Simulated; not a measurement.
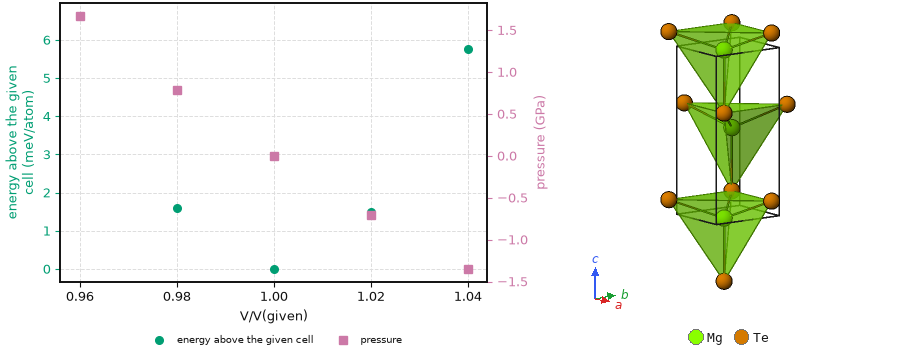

The figure shows the energy above the given cell and pressure against V/V(given) for MgTe, space group P6_3mc (No. 186) (cell built by us, not taken from a database). The conventional cell is drawn beside the plot.

Structure:
```
CELL_PARAMETERS angstrom
4.53700 0.00000 0.00000
-2.26850 3.92916 0.00000
0.00000 0.00000 7.39699
ATOMIC_POSITIONS crystal
Mg 0.66667 0.33333 0.00059
Mg 0.33333 0.66667 0.50059
Te 0.66667 0.33333 0.62461
Te 0.33333 0.66667 0.12461
```

Computed with an electronic-structure code: plane-wave density functional theory, PAW datasets, Gaussian smearing 0.05 eV: equation of state, the given zero-pressure cell scaled in volume with shape and atoms relaxed. Level: PBE with D3(BJ), no spin polarisation. The state reached is without moments.

exact exchange fraction 0; fraction rule fixed; exchange screening 0 1/Å; wave cutoff 420 eV; k mesh 6×6×4.

V(given) is 32.97 Å³/atom.

**Where is the energy above the given cell lowest, and are there other minima?**

The lowest computed point is at V/V(given) 1.00 (0.00 meV/atom), and no other minimum shows among the points.

**What does the pressure do across the range?**

It falls from 1.67 GPa at V/V(given) 0.96 to −1.35 GPa at 1.04, and changes sign near 1.00.

Note: no spin-orbit coupling, which matters for these elements.

Cost: 5 of the runs behind this (inputs of 4 atoms) took 4.1 to 4.6 s of wall time each (median 4.2 s), on 4 threads of Arm Neoverse V2. Launch command: `dft run input.yaml --threads 4 --pin off --max-ram 8192MiB --backend cpu --events-out ev --progress --plain --runs-dir out`. The hosts were shared, so the times are rough. The program was a development build.
